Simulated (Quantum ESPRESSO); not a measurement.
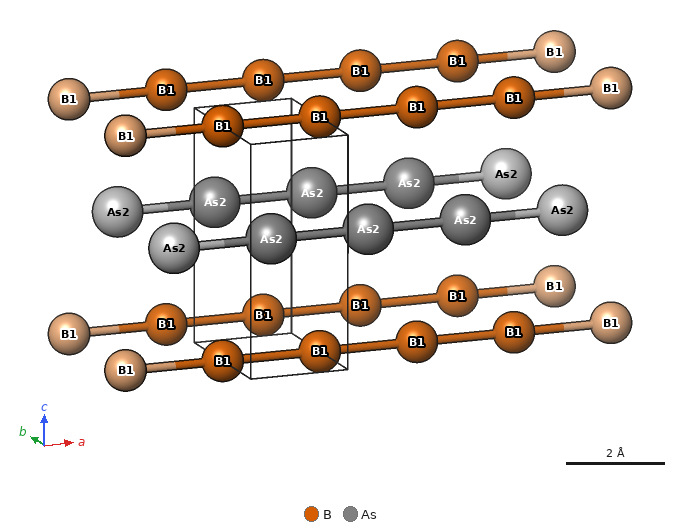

Fig. 1: The structure as given in the input (ball-and-stick view of the cell of the calculation, repeated 3 × 2 × 1, seen slightly off an axis; neighbours outside the cell are drawn fainter; atoms are numbered from 1 in the order of the input). An atom can appear more than once, as a periodic image. Near neighbours in the periodic cell (some may lie outside the picture): B has 2 B at 2.13 Å; As has 2 As at 2.13 Å.

## Run report: BAs, relaxation of cell and atoms (part 1 of 3)

BAs (Pmmm, 2 atoms in the cell), computed with Kohn-Sham DFT of a periodic cell, BLYP with D3(BJ), GBRV 1.5 LDA, no spin polarisation (Quantum ESPRESSO 7.5).

The structure was made by a generator; it need not be a known phase.

## The input
```
&CONTROL
  calculation = 'vc-relax'
  prefix = 'pwscf'
  outdir = './tmp'
  pseudo_dir = './pseudo'
  tprnfor = .true.
  tstress = .true.
  disk_io = 'low'
  nstep = 40
  forc_conv_thr = 0.0004
  etot_conv_thr = 1d-05
/
&SYSTEM
  ibrav = 0
  nat = 2
  ntyp = 2
  ecutwfc = 45
  ecutrho = 360
  nbnd = 9
  input_dft = 'blyp'
  occupations = 'smearing'
  smearing = 'mv'
  degauss = 0.01469973
  vdw_corr = 'grimme-d3'
  dftd3_version = 4
/
&ELECTRONS
  conv_thr = 4d-10
  electron_maxstep = 120
  mixing_beta = 0.5
  mixing_mode = 'TF'
/
&IONS
  ion_dynamics = 'bfgs'
/
&CELL
  cell_dynamics = 'bfgs'
  press = 0
  press_conv_thr = 0.3
  cell_dofree = '2Dxy'
/
ATOMIC_SPECIES
B     10.8100 b_lda_v1.4.uspp.F.UPF
As    74.9216 as_lda_v1.uspp.F.UPF
CELL_PARAMETERS bohr
   4.0204855503    0.0000000000    0.0000000000
   0.0000000000    5.9981096589    0.0000000000
   0.0000000000    0.0000000000    9.3559965887
ATOMIC_POSITIONS bohr
B      0.0000000000    2.9990548295    0.0000000000
As     2.0102427752    2.9990548295    4.6779982943
K_POINTS automatic
12 8 6 1 1 1
```

Run on 1 thread of Intel Xeon (Granite Rapids), 16 GiB of memory available, shared host.

Launch command:
```bash
OMP_NUM_THREADS=1 pw.x -in pw.in > pw.out
```

## Output
```
This program is part of the open-source Quantum ESPRESSO suite
     for quantum simulation of materials; please cite
         "P. Giannozzi et al., J. Phys.:Condens. Matter 21 395502 (2009);
         "P. Giannozzi et al., J. Phys.:Condens. Matter 29 465901 (2017);
         "P. Giannozzi et al., J. Chem. Phys. 152 154105 (2020);
          URL
     in publications or presentations arising from this work. More details at

     IMPORTANT: XC functional enforced from input :
     Exchange-correlation= BLYP
                           (   1   3   1   3   0   0   0)
     Any further DFT definition will be discarded
     Please, verify this is what you really want

     Message from routine setup:
     using ibrav=0 with symmetry is DISCOURAGED, use correct ibrav instead

     G-vector sticks info
     --------------------
     sticks:   dense  smooth     PW     G-vecs:    dense   smooth      PW
     Sum         693     349    111                26037     9219    1673

     Using Slab Decomposition

     bravais-lattice index     =            0
     lattice parameter (alat)  =       4.0205  a.u.
     unit-cell volume          =     225.6228 (a.u.)^3
     number of atoms/cell      =            2
     number of atomic types    =            2
     number of electrons       =         8.00
     number of Kohn-Sham states=            9
     kinetic-energy cutoff     =      45.0000  Ry
     charge density cutoff     =     360.0000  Ry
     scf convergence threshold =      4.0E-10
     mixing beta               =       0.5000
     number of iterations used =            8  TF        mixing
     energy convergence thresh.=      1.0E-05
     force convergence thresh. =      4.0E-04
     press convergence thresh. =      3.0E-01
     Exchange-correlation= BLYP
                           (   1   3   1   3   0   0   0)
     nstep                     =           40

     celldm(1)=   4.020486  celldm(2)=   0.000000  celldm(3)=   0.000000
     celldm(4)=   0.000000  celldm(5)=   0.000000  celldm(6)=   0.000000

     crystal axes: (cart. coord. in units of alat)
               a(1) = (   1.000000   0.000000   0.000000 )
               a(2) = (   0.000000   1.491887   0.000000 )
               a(3) = (   0.000000   0.000000   2.327081 )

     reciprocal axes: (cart. coord. in units 2 pi/alat)
               b(1) = (  1.000000  0.000000  0.000000 )
               b(2) = (  0.000000  0.670292  0.000000 )
               b(3) = (  0.000000  0.000000  0.429723 )

     PseudoPot. # 1 for B  read from file:
     b_lda_v1.4.uspp.F.UPF
     Pseudo is Ultrasoft + core correction, Zval =  3.0
     Generated by new atomic code, or converted to UPF format
     Using radial grid of  781 points,  4 beta functions with:
                l(1) =   0
                l(2) =   0
                l(3) =   1
                l(4) =   1
     Q(r) pseudized with  8 coefficients,  rinner =    1.100   1.100   1.100

     PseudoPot. # 2 for As read from file:
     as_lda_v1.uspp.F.UPF
     Pseudo is Ultrasoft + core correction, Zval =  5.0
     Generated by new atomic code, or converted to UPF format
     Using radial grid of  875 points,  6 beta functions with:
                l(1) =   0
                l(2) =   0
                l(3) =   1
                l(4) =   1
                l(5) =   2
                l(6) =   2
     Q(r) pseudized with  8 coefficients,  rinner =    1.300   1.300   1.300
                                                       1.300   1.300

     atomic species   valence    mass     pseudopotential
     B                 3.00    10.81000     B ( 1.00)
     As                5.00    74.92160     As( 1.00)

      8 Sym. Ops., with inversion, found

   Cartesian axes

     site n.     atom                  positions (alat units)
         1        B      tau(   1) = (   0.0000000   0.7459434   0.0000000  )
         2        As     tau(   2) = (   0.5000000   0.7459434   1.1635406  )

     --------------------------------------------
     DFT-D3 Dispersion Correction (3-body terms):
     --------------------------------------------
       Reference C6 values for interpolation:

         atom   Coordination number   C6
         B          0.000           214.36
         B          0.971           150.74
         B          1.944           106.23
         B          2.913            62.89
         B          4.586            56.06
         As         0.000           525.90
         As         0.989           508.38
         As         1.979           482.50
         As         2.971           448.57

       Values used:

         atom   Coordination number  R0_AB[au]  C6      C8
         B          2.017            3.039    104.74   4173.69
         As         4.223            3.461    448.57  34550.01

         Molecular C6 ( Ry / a.u.^6 ) =       986.45

     number of k points=    72  Marzari-Vanderbilt smearing, width (Ry)=  0.0147
                       cart. coord. in units 2pi/alat
        k(    1) = (   0.0416667   0.0418933   0.0358102), wk =   0.0277778
        k(    2) = (   0.0416667   0.0418933   0.1074307), wk =   0.0277778
        k(    3) = (   0.0416667   0.0418933   0.1790512), wk =   0.0277778
        k(    4) = (   0.0416667   0.1256798   0.0358102), wk =   0.0277778
        k(    5) = (   0.0416667   0.1256798   0.1074307), wk =   0.0277778
        k(    6) = (   0.0416667   0.1256798   0.1790512), wk =   0.0277778
        k(    7) = (   0.0416667   0.2094663   0.0358102), wk =   0.0277778
        k(    8) = (   0.0416667   0.2094663   0.1074307), wk =   0.0277778
        k(    9) = (   0.0416667   0.2094663   0.1790512), wk =   0.0277778
        k(   10) = (   0.0416667   0.2932528   0.0358102), wk =   0.0277778
        k(   11) = (   0.0416667   0.2932528   0.1074307), wk =   0.0277778
        k(   12) = (   0.0416667   0.2932528   0.1790512), wk =   0.0277778
        k(   13) = (   0.1250000   0.0418933   0.0358102), wk =   0.0277778
        k(   14) = (   0.1250000   0.0418933   0.1074307), wk =   0.0277778
        k(   15) = (   0.1250000   0.0418933   0.1790512), wk =   0.0277778
        k(   16) = (   0.1250000   0.1256798   0.0358102), wk =   0.0277778
        k(   17) = (   0.1250000   0.1256798   0.1074307), wk =   0.0277778
        k(   18) = (   0.1250000   0.1256798   0.1790512), wk =   0.0277778
        k(   19) = (   0.1250000   0.2094663   0.0358102), wk =   0.0277778
        k(   20) = (   0.1250000   0.2094663   0.1074307), wk =   0.0277778
        k(   21) = (   0.1250000   0.2094663   0.1790512), wk =   0.0277778
        k(   22) = (   0.1250000   0.2932528   0.0358102), wk =   0.0277778
        k(   23) = (   0.1250000   0.2932528   0.1074307), wk =   0.0277778
        k(   24) = (   0.1250000   0.2932528   0.1790512), wk =   0.0277778
        k(   25) = (   0.2083333   0.0418933   0.0358102), wk =   0.0277778
        k(   26) = (   0.2083333   0.0418933   0.1074307), wk =   0.0277778
        k(   27) = (   0.2083333   0.0418933   0.1790512), wk =   0.0277778
        k(   28) = (   0.2083333   0.1256798   0.0358102), wk =   0.0277778
        k(   29) = (   0.2083333   0.1256798   0.1074307), wk =   0.0277778
        k(   30) = (   0.2083333   0.1256798   0.1790512), wk =   0.0277778
        k(   31) = (   0.2083333   0.2094663   0.0358102), wk =   0.0277778
        k(   32) = (   0.2083333   0.2094663   0.1074307), wk =   0.0277778
        k(   33) = (   0.2083333   0.2094663   0.1790512), wk =   0.0277778
        k(   34) = (   0.2083333   0.2932528   0.0358102), wk =   0.0277778
        k(   35) = (   0.2083333   0.2932528   0.1074307), wk =   0.0277778
        k(   36) = (   0.2083333   0.2932528   0.1790512), wk =   0.0277778
        k(   37) = (   0.2916667   0.0418933   0.0358102), wk =   0.0277778
        k(   38) = (   0.2916667   0.0418933   0.1074307), wk =   0.0277778
        k(   39) = (   0.2916667   0.0418933   0.1790512), wk =   0.0277778
        k(   40) = (   0.2916667   0.1256798   0.0358102), wk =   0.0277778
        k(   41) = (   0.2916667   0.1256798   0.1074307), wk =   0.0277778
        k(   42) = (   0.2916667   0.1256798   0.1790512), wk =   0.0277778
        k(   43) = (   0.2916667   0.2094663   0.0358102), wk =   0.0277778
        k(   44) = (   0.2916667   0.2094663   0.1074307), wk =   0.0277778
        k(   45) = (   0.2916667   0.2094663   0.1790512), wk =   0.0277778
        k(   46) = (   0.2916667   0.2932528   0.0358102), wk =   0.0277778
        k(   47) = (   0.2916667   0.2932528   0.1074307), wk =   0.0277778
        k(   48) = (   0.2916667   0.2932528   0.1790512), wk =   0.0277778
        k(   49) = (   0.3750000   0.0418933   0.0358102), wk =   0.0277778
        k(   50) = (   0.3750000   0.0418933   0.1074307), wk =   0.0277778
        k(   51) = (   0.3750000   0.0418933   0.1790512), wk =   0.0277778
        k(   52) = (   0.3750000   0.1256798   0.0358102), wk =   0.0277778
        k(   53) = (   0.3750000   0.1256798   0.1074307), wk =   0.0277778
        k(   54) = (   0.3750000   0.1256798   0.1790512), wk =   0.0277778
        k(   55) = (   0.3750000   0.2094663   0.0358102), wk =   0.0277778
        k(   56) = (   0.3750000   0.2094663   0.1074307), wk =   0.0277778
        k(   57) = (   0.3750000   0.2094663   0.1790512), wk =   0.0277778
        k(   58) = (   0.3750000   0.2932528   0.0358102), wk =   0.0277778
        k(   59) = (   0.3750000   0.2932528   0.1074307), wk =   0.0277778
        k(   60) = (   0.3750000   0.2932528   0.1790512), wk =   0.0277778
        k(   61) = (   0.4583333   0.0418933   0.0358102), wk =   0.0277778
        k(   62) = (   0.4583333   0.0418933   0.1074307), wk =   0.0277778
        k(   63) = (   0.4583333   0.0418933   0.1790512), wk =   0.0277778
        k(   64) = (   0.4583333   0.1256798   0.0358102), wk =   0.0277778
        k(   65) = (   0.4583333   0.1256798   0.1074307), wk =   0.0277778
        k(   66) = (   0.4583333   0.1256798   0.1790512), wk =   0.0277778
        k(   67) = (   0.4583333   0.2094663   0.0358102), wk =   0.0277778
        k(   68) = (   0.4583333   0.2094663   0.1074307), wk =   0.0277778
        k(   69) = (   0.4583333   0.2094663   0.1790512), wk =   0.0277778
        k(   70) = (   0.4583333   0.2932528   0.0358102), wk =   0.0277778
        k(   71) = (   0.4583333   0.2932528   0.1074307), wk =   0.0277778
        k(   72) = (   0.4583333   0.2932528   0.1790512), wk =   0.0277778

     Dense  grid:    26037 G-vectors     FFT dimensions: (  25,  40,  60)

     Smooth grid:     9219 G-vectors     FFT dimensions: (  18,  25,  40)

     Initial potential from superposition of free atoms

     starting charge       7.9996, renormalised to       8.0000
     Starting wfcs are    8 randomized atomic wfcs +    1 random wfcs

     Self-consistent Calculation

     iteration #  1     ecut=    45.00 Ry     beta= 0.50
     Davidson diagonalization with overlap
     ethr =  1.00E-02,  avg # of iterations =  5.3

     Threshold (ethr) on eigenvalues was too large:
     Diagonalizing with lowered threshold

     Davidson diagonalization with overlap
     ethr =  5.30E-04,  avg # of iterations =  1.3

     total energy              =     -46.33412304 Ry
     estimated scf accuracy    <       0.04241057 Ry

     iteration #  2     ecut=    45.00 Ry     beta= 0.50
     Davidson diagonalization with overlap
     ethr =  5.30E-04,  avg # of iterations =  1.2

     total energy              =     -46.33520411 Ry
     estimated scf accuracy    <       0.00744943 Ry

     iteration #  3     ecut=    45.00 Ry     beta= 0.50
     Davidson diagonalization with overlap
     ethr =  9.31E-05,  avg # of iterations =  2.1

     total energy              =     -46.33543601 Ry
     estimated scf accuracy    <       0.00134469 Ry

     iteration #  4     ecut=    45.00 Ry     beta= 0.50
     Davidson diagonalization with overlap
     ethr =  1.68E-05,  avg # of iterations =  3.1

     total energy              =     -46.33559740 Ry
     estimated scf accuracy    <       0.00005511 Ry

     iteration #  5     ecut=    45.00 Ry     beta= 0.50
     Davidson diagonalization with overlap
     c_bands:  1 eigenvalues not converged
     ethr =  6.89E-07,  avg # of iterations =  4.4

     total energy              =     -46.33563726 Ry
     estimated scf accuracy    <       0.00001862 Ry

     iteration #  6     ecut=    45.00 Ry     beta= 0.50
     Davidson diagonalization with overlap
     ethr =  2.33E-07,  avg # of iterations =  1.8

     total energy              =     -46.33564077 Ry
     estimated scf accuracy    <       0.00000078 Ry

     iteration #  7     ecut=    45.00 Ry     beta= 0.50
     Davidson diagonalization with overlap
     ethr =  9.78E-09,  avg # of iterations =  4.7

     total energy              =     -46.33564196 Ry
     estimated scf accuracy    <       0.00000009 Ry

     iteration #  8     ecut=    45.00 Ry     beta= 0.50
     Davidson diagonalization with overlap
     ethr =  1.12E-09,  avg # of iterations =  2.9

     total energy              =     -46.33564199 Ry
     estimated scf accuracy    <          3.3E-09 Ry

     iteration #  9     ecut=    45.00 Ry     beta= 0.50
     Davidson diagonalization with overlap
     ethr =  4.15E-11,  avg # of iterations =  4.8

     total energy              =     -46.33564200 Ry
     estimated scf accuracy    <          8.1E-10 Ry

     iteration # 10     ecut=    45.00 Ry     beta= 0.50
     Davidson diagonalization with overlap
     ethr =  1.02E-11,  avg # of iterations =  2.0

     End of self-consistent calculation

          k = 0.0417 0.0419 0.0358 (  1162 PWs)   bands (ev):

    -8.7141  -1.1468   0.8776   5.5955   9.0745  11.8175  12.8224  17.1180
    17.3672

          k = 0.0417 0.0419 0.1074 (  1162 PWs)   bands (ev):

    -8.6496  -2.1866   2.7122   5.7512   8.6742   9.9024  12.9963  16.6312
    17.5469

          k = 0.0417 0.0419 0.1791 (  1161 PWs)   bands (ev):

    -8.5809  -2.7915   4.9293   5.9443   7.4361   8.2674  13.1983  16.0529
    17.5917

          k = 0.0417 0.1257 0.0358 (  1153 PWs)   bands (ev):

    -8.4605  -0.8845   1.1083   3.6746   7.8403  11.9402  14.5365  15.6727
    17.4421

          k = 0.0417 0.1257 0.1074 (  1154 PWs)   bands (ev):
```

The BLYP+D3(BJ) cell relaxation behind this (2 atoms in its input) took 2.1 min of wall time on one thread of Intel Xeon 6975P-C (Granite Rapids). The machine was shared with other jobs.
